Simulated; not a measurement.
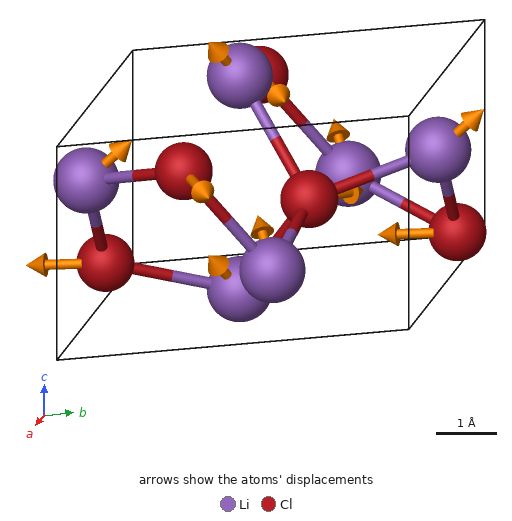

One vibrational mode of a crystal of LiCl (a generated structure) at the zone centre. The orange arrows are the displacements of the atoms (eigenvector over the root of the mass), of arbitrary overall length and sign. The picture is a ball-and-stick view of the cell of the calculation, seen slightly off an axis.

The calculation used DFT PBE, scalar-relativistic, plane waves, PAW. (plane-wave cutoff 420 eV; k-point mesh 6 × 6 × 6; occupations fixed; no spin polarisation)

Frequencies are those without the non-analytic (LO–TO) term.

Question: Describe the mode and give its frequency.

Answer: This is the A₂ mode at 179 cm⁻¹, optical level 4 of 10, counted from below, infrared-active by symmetry. It mainly bends the Cl–Li bonds; the kinetic energy is shared as Cl 92 %, Li 8 %. Its infrared intensity is 0.5 (D/Å)²/amu.

Run time: the PBE phonon run behind this took 6.3 min on one thread of Arm Neoverse V2, with a peak memory of 1.4 GiB. The host was shared with other jobs. The program was a development build.
